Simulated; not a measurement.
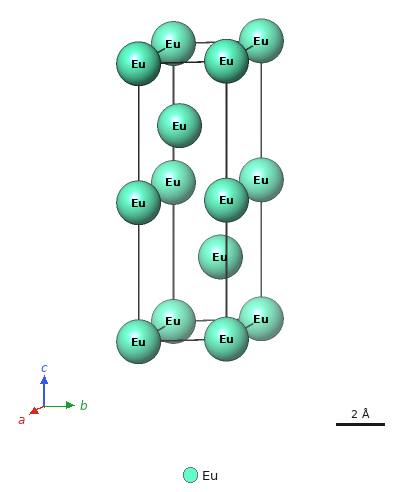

Fig. 1: The input geometry (spheres-only view of the cell of the calculation, seen slightly off an axis).

# Eu: density-of-states calculation (part 1 of 2)

Eu (4 atoms in the cell), computed with DFT with PBE, PAW plane waves, spin-polarised.

The structure is a generated one, with these elements put on the sites of a known structure type; it need not be a known phase. It belongs to a series of runs on one base structure; here: another self-consistent electronic state. Figures and captions count atoms from 1; the log counts them from 0 in places.

**The input**
```yaml
crystal:
  lattice:
    - [3.72644515, 0.0, 0.0]
    - [-1.86322258, 3.22719735, 0.0]
    - [0.0, 0.0, 12.07712102]
  atoms:
    - { symbol: Eu, position: [0.3333, 0.6667, 0.25], spin: 7.0 }
    - { symbol: Eu, position: [0.6666, 0.3333, 0.75], spin: -7.0 }
    - { symbol: Eu, position: [0.0, 0.0, 0.0], spin: 7.0 }
    - { symbol: Eu, position: [0.0, 0.0, 0.5], spin: -7.0 }
kpoints:
  mp_grid: { grid: [7, 7, 2], shift: [0, 0, 0] }
magnetization:
  spin_polarized: true
scf:
  occupations: { method: fermi_dirac }
  lower_state_search: "off"
  max_iter: 200
hamiltonian:
  pseudopotentials: { kind: paw }
  xc: pbe
basis:
  ecutwfc: 420
  fft_grid_basis: typed
output:
  forces: true
  stress: true
  eigenvalues: true
  bader: true
  populations: true
  elf: true
  write_potential: true
  volumetric_format: npy
  dos:
    e_range: [-12, 8]
    de: 0.05
    projected: { site_lists: { Eu: [Eu] } }
checkpoint:
  read: saved_state
```

Machine: 1 thread of Intel Xeon (Sapphire Rapids), 64 GiB of memory available, shared host.

Run as:
```bash
dft run input.yaml --threads 1 --pin off --max-ram 2560MiB --backend cpu --events-out ev --progress --plain --runs-dir out
```

**The program's output**
```
Warning: checkpoint.read: basis.xc_grid differs: saved 1, current 2 (points along each axis for each point of the dense box; where the key is left out runs that use forces, runs that use the stress, dielectric runs by a finite field, finite-displacement phonons, runs of phonons.displacement_patterns under a GGA or a meta-GGA, phonons by method: dfpt, dielectric runs by the response, runs on support functions, runs on PAW files under a meta-GGA or a hybrid on one, runs at kind: all_electron or under a hybrid on a GGA, runs under a text's formulas of a gradient, and runs on PAW files that evaluate rPW86 or Becke's exchange or LYP's correlation can take a finer level, which can go by the root key accuracy; a number is taken as typed: the saved number, typed, holds this deck to the state's level, where the deck is accepted there); the SCF iterates at this deck's level from the saved density; a trajectory continued from that state goes on on another energy surface; basis.xc_grid: 1, typed and accepted, keeps it on the saved one
Eu: projections on atomic orbitals take those of the free atom [Kr 4d10] 4f7 5s2 5p6 5d0 6s2, of charge +0.00 (hamiltonian.pseudopotentials.projection_atoms); the dataset's partial waves leave at most 1.0e-3 of an orbital's norm unspanned inside its sphere
band count auto-derived: 59, from the close of a first SCF at 58 (N_el = 68.0; filled up to band 34; 58 by the electrons, moments and atoms)
Engine: dft, x86_64-unknown-linux-gnu
Pseudopotentials: kind: paw
Pseudopotential: Eu, paw, valence charge 17, recommended cutoff 420 eV (normal), Eu.paw
Functional definition: PBE
  parameter kappa = 0.804
  parameter beta = 0.06672455060314922
  exchange = pbe_x(kappa = kappa, mu = beta*pi^2/3)
  correlation = pbe_c(beta = beta)
Crystal: 4 atoms, lattice volume = 145.239 Å³
Basis set: ecut = 420 eV, 2837 PW (Γ), exchange–correlation on 50×50×162 points (8 copies of the dense FFT grid, shifted against one another)
Bands: 58, of which v1, the nominal top of the filled ones, is band 34 counted from 1 (33 counted from 0)
Symmetry: 1 space group operations
Space group: P1 (ITA 1), of the structure as read, at distance tolerance 5.3e-5 Å
Magnetic group: BNS 9.39 (UNI 46), of the structure as read, at distance tolerance 5.3e-5 Å
k-points: 50 of 98 (time reversal used)
Non-local potential: Eu, projectors of the file, l = 0: 3, l = 1: 2, l = 2: 2, l = 3: 3
PAW form: soft (Blöchl's): semilocal exchange-correlation on the pseudo side does not see the compensation charge
PAW one-centre angular grid: Eu, 590 points (default); XC on 64 Gauss nodes
Initial density: read from a saved state, or passed on in memory by an earlier SCF of this step, an earlier step, the calling program or the single point that the run made first
Starting moments: Σ|m| = 28 μB on 4 of 4 sites; this step starts from the density that it was given
Initial wavefunctions: pseudopotential atomic-orbital guess
Functional: x = pbe(κ = 0.804, μ = 0.2195149727645171), c = pbe(β = 0.06672455060314922)
iter 1 solved again at ethr=1.13e-5 eV; its pass at ethr=3.10e-3 eV (dr2=7.67e-3 eV) is discarded
SCF iter   1: F=—  HF=-35065.842848 eV  |F-HF|=—  |Δ(HF+E_count)|=         —  Δρ=1.99e-3 (↑1.99e-3 ↓1.99e-3)  dr2=6.04e-3  dr2_m=3.28e-3  M=-0.000 μB ∫|m|=29.790 μB  β_m=1.00  ethr=1.13e-5  ⟨swp⟩=2.8  Hψ=32394  notcnv=0
preconditioner: auto → Kerker (q_TF=auto, 2.404 Å⁻¹)  [metal: Δε(μ)=0.062 eV  Ē_g=11.074 eV  σ=0.100 eV  W_gap=0.15  n_scr=38 (ndim 8)  ℏωp=23.9 eV  f_vac=0.000  D(μ)=7.47/eV (n_scr^D=64)]
spin=Collinear: Kerker preconditioning applied to the charge; magnetization (m = ρ↑ − ρ↓) channel mixes plain (no charge-response kernel on spin).
SCF iter   2: F=—  HF=-35065.915583 eV  |F-HF|=—  |Δ(HF+E_count)|=   7.27e-2  Δρ=1.74e-3 (↑1.74e-3 ↓1.73e-3)  dr2=6.59e-3  dr2_m=1.90e-3  M=-0.000 μB ∫|m|=29.709 μB  β_m=0.30  ethr=8.88e-6  ⟨swp⟩=2.0  Hψ=10735  notcnv=0
SCF iter   3: F=—  HF=-35065.916101 eV  |F-HF|=—  |Δ(HF+E_count)|=   5.18e-4  Δρ=5.92e-4 (↑5.92e-4 ↓5.84e-4)  dr2=7.31e-4  dr2_m=1.34e-4  M=-0.000 μB ∫|m|=29.743 μB  β_m=1.00  ethr=8.88e-6  ⟨swp⟩=2.9  Hψ=8240  notcnv=0
SCF iter   4: F=—  HF=-35065.918910 eV  |F-HF|=—  |Δ(HF+E_count)|=   2.81e-3  Δρ=9.70e-4 (↑9.70e-4 ↓6.34e-4)  dr2=2.35e-3  dr2_m=4.27e-4  M=-0.001 μB ∫|m|=29.745 μB  β_m=0.30  ethr=1.07e-6  ⟨swp⟩=2.0  Hψ=8324  notcnv=0
SCF iter   5: F=—  HF=-35065.918734 eV  |F-HF|=—  |Δ(HF+E_count)|=   1.76e-4  Δρ=3.49e-4 (↑3.49e-4 ↓3.07e-4)  dr2=2.60e-4  dr2_m=6.45e-5  M=0.000 μB ∫|m|=29.741 μB  β_m=1.00  ethr=1.07e-6  ⟨swp⟩=1.4  Hψ=6416  notcnv=0
SCF iter   6: F=—  HF=-35065.918731 eV  |F-HF|=—  |Δ(HF+E_count)|=   2.83e-6  Δρ=3.49e-4 (↑3.49e-4 ↓2.44e-4)  dr2=2.01e-4  dr2_m=6.08e-5  M=-0.002 μB ∫|m|=29.727 μB  β_m=0.30  ethr=3.83e-7  ⟨swp⟩=2.0  Hψ=7232  notcnv=0
SCF iter   7: F=—  HF=-35065.918793 eV  |F-HF|=—  |Δ(HF+E_count)|=   6.18e-5  Δρ=3.51e-4 (↑7.67e-5 ↓3.51e-4)  dr2=2.39e-4  dr2_m=3.61e-5  M=0.004 μB ∫|m|=29.728 μB  β_m=0.30  ethr=2.96e-7  ⟨swp⟩=1.0  Hψ=5800  notcnv=0
SCF iter   8: F=—  HF=-35065.918808 eV  |F-HF|=—  |Δ(HF+E_count)|=   1.45e-5  Δρ=6.52e-5 (↑6.52e-5 ↓4.76e-5)  dr2=1.57e-5  dr2_m=9.91e-7  M=0.000 μB ∫|m|=29.731 μB  β_m=0.30  ethr=2.96e-7  ⟨swp⟩=1.0  Hψ=5800  notcnv=0
SCF iter   9: F=—  HF=-35065.918836 eV  |F-HF|=—  |Δ(HF+E_count)|=   2.86e-5  Δρ=5.60e-5 (↑5.60e-5 ↓3.41e-5)  dr2=7.25e-6  dr2_m=1.60e-6  M=0.000 μB ∫|m|=29.732 μB  β_m=1.00  ethr=2.31e-8  ⟨swp⟩=1.2  Hψ=5824  notcnv=0
SCF iter  10: F=—  HF=-35065.918840 eV  |F-HF|=—  |Δ(HF+E_count)|=   3.98e-6  Δρ=5.44e-5 (↑2.65e-5 ↓5.44e-5)  dr2=4.31e-6  dr2_m=1.71e-6  M=-0.000 μB ∫|m|=29.733 μB  β_m=1.00  ethr=1.07e-8  ⟨swp⟩=2.1  Hψ=7656  notcnv=0
SCF iter  11: F=—  HF=-35065.918841 eV  |F-HF|=—  |Δ(HF+E_count)|=   9.35e-7  Δρ=5.57e-5 (↑5.08e-5 ↓5.57e-5)  dr2=7.09e-6  dr2_m=2.25e-6  M=-0.000 μB ∫|m|=29.734 μB  β_m=0.30  ethr=6.34e-9  ⟨swp⟩=2.6  Hψ=9018  notcnv=0
SCF iter  12: F=—  HF=-35065.918841 eV  |F-HF|=—  |Δ(HF+E_count)|=   2.95e-9  Δρ=1.62e-5 (↑1.17e-5 ↓1.62e-5)  dr2=2.74e-7  dr2_m=1.87e-7  M=-0.000 μB ∫|m|=29.733 μB  β_m=1.00  ethr=6.34e-9  ⟨swp⟩=1.0  Hψ=5800  notcnv=0
SCF iter  13: F=—  HF=-35065.918841 eV  |F-HF|=—  |Δ(HF+E_count)|=   2.28e-7  Δρ=4.13e-6 (↑3.63e-6 ↓4.13e-6)  dr2=3.36e-8  dr2_m=8.28e-9  M=0.000 μB ∫|m|=29.733 μB  β_m=0.30  ethr=1.47e-10  ⟨swp⟩=3.5  Hψ=21023  notcnv=0
SCF iter  14: F=-35065.918841 eV  HF=-35065.918841 eV  |F-HF|=2.18e-8  |Δ(HF+E_count)|=   1.31e-7  Δρ=5.66e-6 (↑4.29e-6 ↓5.66e-6)  dr2=6.69e-8  dr2_m=1.61e-8  M=0.000 μB ∫|m|=29.733 μB  ethr=4.94e-11  ⟨swp⟩=4.2  Hψ=15068  notcnv=0
SCF 1, on 58 bands, converged in 14 iterations: F = -35065.918841 eV; the run's SCF on all bands comes behind
  greatest PAW one-centre occupation: 1.001 electrons in one spin orbital (limit 2), on the Eu atom at site 1 (counted from 0), in its partial waves of l = 0
The result of the SCF on 58 bands, without a stress, told ahead of the SCF on all bands, whose result is the run's:
SCF converged after 14 iterations
Magnetization: 0.0000 μB (34.0000 up, 34.0000 down)
Absolute magnetization: 29.7333 μB (∫|ρ↑−ρ↓|, with the PAW one-centre terms)
Spin contamination: 14.4027 ħ² per cell (⟨S²⟩ above its minimum at these occupations)
Per-site moments (μB) at R_I (Å): [(7.082511814880052, 1.5292530679048875), (-7.0824941166484, 1.5292530672139717), (7.119304915102327, 1.5292530672139717), (-7.119307329628433, 1.5292530672139717)]
Free energy (F): -35065.918841 eV
Harris-Foulkes:  -35065.918841 eV  (|F-HF|=2.18e-8)
Internal energy: -35065.619223 eV  (E = F + TS)
E sigma→0 (E₀):  -35065.769032 eV
Entropy (-TS):   -0.299618 eV (-74.905 meV/atom)
Fermi energy:    10.777026 eV
--- Per-component energies (eV) ---
  E_band       = -66.925103
  E_kinetic    = 1417.818256
  E_local      = -8018.003585  (includes V_loc(G=0)·N_el)
  E_nonlocal   = 1872.282691
  E_hartree    = 3175.709837
  E_xc         = -714.274262
  E_vxc        = -818.411859  (∫ρ·V_xc dr)
  E_paw        = -25539.789980  (= ΣΔE_a)
  E_vpaw       = -872.049440  (= ΣTr[D̂ρ^β])
  E_aug_tail   = -0.000000  (compensation charges beyond the density's cutoff)
  E_ewald      = -7259.362180
  E_smearing   = -0.299618  (= −TS)
  E_closure    = -0.000000  (closes the sum)
  Σ components = -35065.918841   (vs F -35065.918841, Δ=0.00e0)
--- Forces (eV/Å), atoms counted from 1 ---
  atom   1  Eu     0.00012510    -0.00006048    -0.14759545
  atom   2  Eu     0.00012522     0.00006078    -0.14759361
  atom   3  Eu    -0.00012068     0.00000306     0.14763058
  atom   4  Eu    -0.00012081    -0.00000364     0.14761481
  max |Σ_I F_I| component: 5.63e-5 eV/Å
--- Band table (eV; the first three rows and the last of 100) ---
  k-point 0 ↑: bands = ["-30.7002", "-30.6673", "-27.5816", "-27.5412", "-9.6809", "-9.3193", "-9.2116", "-9.2115", "-9.1612", "-9.1612", "-7.3384", "-6.9022", "-6.7772", "-6.7771", "-6.7200", "-6.7199", "6.5403", "7.9943", "8.3274", "9.4663", "10.0975", "10.1367", "10.2009", "10.2305", "10.2342", "10.2343", "10.2502", "10.2502", "10.3376", "10.3376", "10.3522", "10.3522", "10.3757", "10.3892", "11.9362", "12.2809", "12.5332", "12.6279", "12.6280", "12.8294", "12.8295", "13.4930", "13.7505", "13.7505", "14.0289", "14.0291", "14.5021", "14.5174", "14.5176", "14.5621", "14.7354", "14.7354", "14.7846", "15.0419", "15.0420", "15.0991", "15.1214", "15.1214"]
  k-point 1 ↑: bands = ["-30.7002", "-30.6673", "-27.5817", "-27.5413", "-9.6794", "-9.3217", "-9.2116", "-9.2115", "-9.1612", "-9.1612", "-7.3336", "-6.9064", "-6.7772", "-6.7771", "-6.7200", "-6.7200", "6.6968", "7.4276", "8.8307", "9.4496", "10.1040", "10.1274", "10.2043", "10.2274", "10.2344", "10.2344", "10.2503", "10.2503", "10.3372", "10.3373", "10.3518", "10.3518", "10.3756", "10.3892", "11.8982", "12.2175", "12.6381", "12.6430", "12.6430", "12.8413", "12.8414", "13.3265", "13.7594", "13.7594", "13.8539", "13.8540", "14.5115", "14.5562", "14.6394", "14.6395", "14.7504", "14.7504", "14.8150", "15.0458", "15.0460", "15.0889", "15.1139", "15.1140"]
  k-point 2 ↑: bands = ["-30.6913", "-30.6612", "-27.5705", "-27.5336", "-9.6534", "-9.3656", "-9.2739", "-9.2571", "-9.2394", "-9.1808", "-7.3086", "-6.9568", "-6.8533", "-6.8365", "-6.8109", "-6.7430", "6.9945", "8.4028", "8.7246", "9.8257", "10.0957", "10.1458", "10.2022", "10.2190", "10.2402", "10.2475", "10.2604", "10.2625", "10.3182", "10.3277", "10.3328", "10.3430", "10.3575", "10.3653", "11.6832", "11.9037", "12.1038", "12.2433", "12.6186", "13.0273", "13.0616", "13.1768", "13.6227", "13.9011", "13.9152", "13.9951", "14.2292", "14.3067", "14.7127", "14.7889", "14.8066", "14.8247", "14.8706", "14.9681", "15.0006", "15.0715", "15.1149", "15.1433"]
```

Timing: the run behind this (4 atoms in its input) took 2.7 min of wall time on one thread of Intel Xeon Platinum 8488C (Sapphire Rapids). The machine was shared with other jobs. The program was a development build.
